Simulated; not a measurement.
## A series of single points on Pt

System: Pt (1 atom in the cell).
Method: DFT, PBEsol, plane waves (420 eV) with PAW, scalar-relativistic, no spin polarisation.

The 5 runs differ only in the geometry, by an even scaling of the cell at fixed fractional positions.

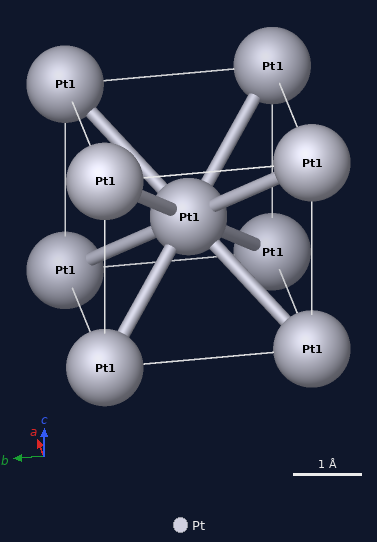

Figure 1. The structure of run 3 (ball-and-stick view of the cell 2 times as large as that of the calculation, set on its symmetry axes, seen at an oblique angle; atoms are numbered from 1 in the order of the input).

**Input of run 3**
```yaml
crystal:
  lattice:
    - [-1.5613980215, 1.5613980215, 1.5613980215]
    - [1.5613980215, -1.5613980215, 1.5613980215]
    - [1.5613980215, 1.5613980215, -1.5613980215]
  atoms:
    - { symbol: Pt, position: [0.0, 0.0, 0.0] }
hamiltonian:
  xc: pbesol
  pseudopotentials:
    kind: paw
    paw:
      Pt: "pseudopotentials/Pt.paw"
basis:
  ecutwfc: 420
  fft_grid_basis: typed
kpoints:
  mp_grid: { grid: [16, 16, 16], shift: [0, 0, 0] }
magnetization:
  spin_polarized: false
scf:
  occupations: { method: fermi_dirac, width: 0.1 }
  lower_state_search: "off"
output:
  stress: true
```

Run 4 differs from it as follows:
```diff
-    - [-1.5613980215, 1.5613980215, 1.5613980215]
-    - [1.5613980215, -1.5613980215, 1.5613980215]
-    - [1.5613980215, 1.5613980215, -1.5613980215]
+    - [-1.601971836, 1.601971836, 1.601971836]
+    - [1.601971836, -1.601971836, 1.601971836]
+    - [1.601971836, 1.601971836, -1.601971836]
```

**Results, with one run withheld**

```csv
run,volume per atom (Å³),"free energy per atom, from the lowest run given (meV)",pressure (GPa)
1,14.008,99.75,28.62
2,14.617,22.83,12.52
3,15.227,0.00,0.01
4,16.445,?,?
5,17.054,147.57,−22.92
```

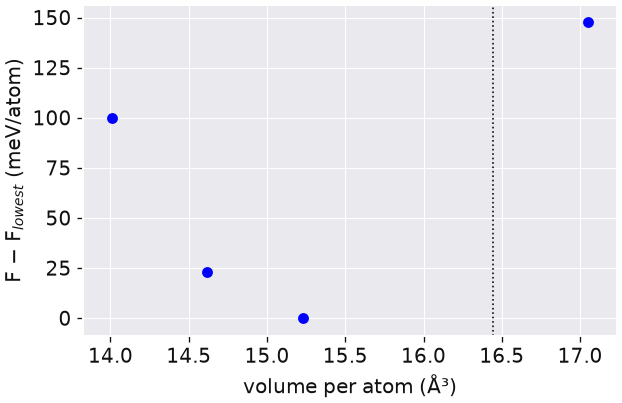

Figure 2. Free energy per atom of the runs given; the dotted line marks run 4.

What should run 4 give?

A quadratic polynomial in V^(−2/3) (the Birch–Murnaghan form), fitted to the 4 runs given, misses them by at most 0.99 meV per atom. With x = V^(−2/3) − 0.16327 Å⁻², it reads F = −0.18793 + 1591 x + 1.1002e+06 x² (meV per atom). At run 4 it gives 68.09 meV per atom, and the run itself gives 70.86. The slope of the fit gives a pressure −dF/dV of −17.48 GPa there, and the run prints −17.18 GPa. The two needn't agree exactly: the fit is approximate, and the printed stress carries an error of its own. The fit has its minimum at 15.259 Å³ per atom, where V d²F/dV² gives 271 GPa: the bulk modulus at this level, since symmetry fixes the shape and the positions.

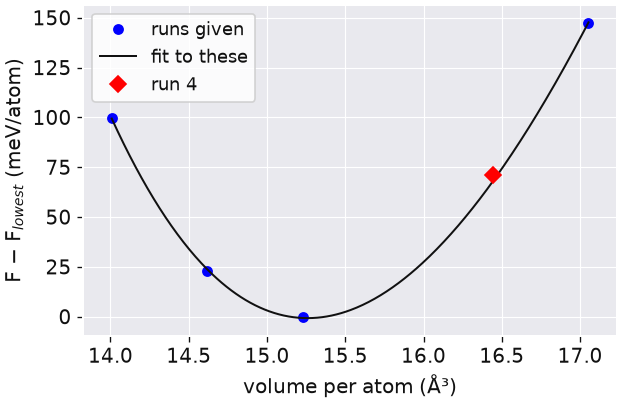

Figure 3. The fit and the withheld run.

**Output, shortened to warnings, some set-up lines, iterations and results (run 4)**
```
Warning: [file] the record states the generating functional pbe (its physics header spells it `PBE`), which answers neither for hamiltonian.xc's functional nor for the pbesol family's — results may be inconsistent (PPs are generated against a specific XC)
Basis set: ecut = 420 eV, 321 PW (Γ)
Symmetry: 48 space group operations
k-points: 145 of 4096
Initial density: superposition of atomic densities (neutral atoms: chi_scale 0, normalization atom), corrected by the library's trained network
[...]
SCF iter   1: F=—  HF=-12383.648181 eV  |F-HF|=—  |Δ(HF+E_count)|=         —  Δρ=5.07e-3  dr2=3.07e-3  ethr=1.77e-3  ⟨swp⟩=5.0  Hψ=10249  notcnv=0
SCF iter   2: F=—  HF=-12383.647541 eV  |F-HF|=—  |Δ(HF+E_count)|=   6.40e-4  Δρ=1.93e-3  dr2=2.20e-4  ethr=1.70e-5  ⟨swp⟩=2.5  Hψ=3926  notcnv=0
SCF iter   3: F=—  HF=-12383.647533 eV  |F-HF|=—  |Δ(HF+E_count)|=   8.20e-6  Δρ=9.97e-4  dr2=3.53e-5  ethr=1.22e-6  ⟨swp⟩=2.5  Hψ=2970  notcnv=0
SCF iter   4: F=—  HF=-12383.647553 eV  |F-HF|=—  |Δ(HF+E_count)|=   1.99e-5  Δρ=1.23e-4  dr2=5.02e-7  ethr=1.96e-7  ⟨swp⟩=2.1  Hψ=3131  notcnv=0
SCF iter   5: F=-12383.647553 eV  HF=-12383.647553 eV  |F-HF|=5.00e-10  |Δ(HF+E_count)|=   5.61e-7  Δρ=1.26e-5  dr2=7.14e-9  ethr=2.79e-9  ⟨swp⟩=2.5  Hψ=2601  notcnv=0
SCF iter   6: F=-12383.647553 eV  HF=-12383.647553 eV  |F-HF|=1.27e-11  |Δ(HF+E_count)|=   1.30e-9  Δρ=7.51e-7  dr2=3.53e-11  ethr=3.96e-11  ⟨swp⟩=1.2  Hψ=5669  notcnv=0
SCF 1 converged in 6 iterations: F = -12383.647553 eV  dr2 = 3.53e-11
SCF converged after 6 iterations
Free energy (F): -12383.647553 eV
Harris-Foulkes:  -12383.647553 eV  (|F-HF|=1.27e-11)
Internal energy: -12383.605641 eV  (E = F + TS)
E sigma→0 (E₀):  -12383.626597 eV
Entropy (-TS):   -0.041912 eV (-41.912 meV/atom)
Fermi energy:    20.494712 eV
--- Per-component energies (eV) ---
  E_band       = -170.233210
  E_kinetic    = 635.557717
  E_local      = -1577.950170  (includes V_loc(G=0)·N_el)
  E_nonlocal   = 203.314672
  E_hartree    = 580.278662
  E_xc         = -259.153889
  E_vxc        = -300.832088  (∫ρ·V_xc dr)
  E_paw        = -9316.269384  (= ΣΔE_a)
  E_vpaw       = -290.881085  (= ΣTr[D̂ρ^β])
  E_aug_tail   = 0.000192  (compensation charges beyond the density's cutoff)
  E_ewald      = -2649.670422
  E_core_change = 0.286981  (= ΣΔE_core)
  E_smearing   = -0.041912  (= −TS)
  E_closure    = -0.000000  (closes the sum)
  Σ components = -12383.647553   (vs F -12383.647553, Δ=0.00e0)
--- Stress (GPa, compression-positive) ---
      -17.180354       0.000000       0.000000
       -0.000000     -17.180354       0.000000
        0.000000      -0.000000     -17.180354
  P = ⅓ Tr σ = -17.1804 GPa (-171.804 kbar)
```

Warnings of the run: the PAW datasets were made with another functional. Spin–orbit coupling is left out, which matters for Pt.

Time and hardware: 5 timed runs behind this (PBEsol equation of state) took 0.72 to 0.77 s of wall time each (median 0.75 s), on 2 threads of Arm Neoverse V2. The hosts were shared, so the times are rough. The program was a development build.
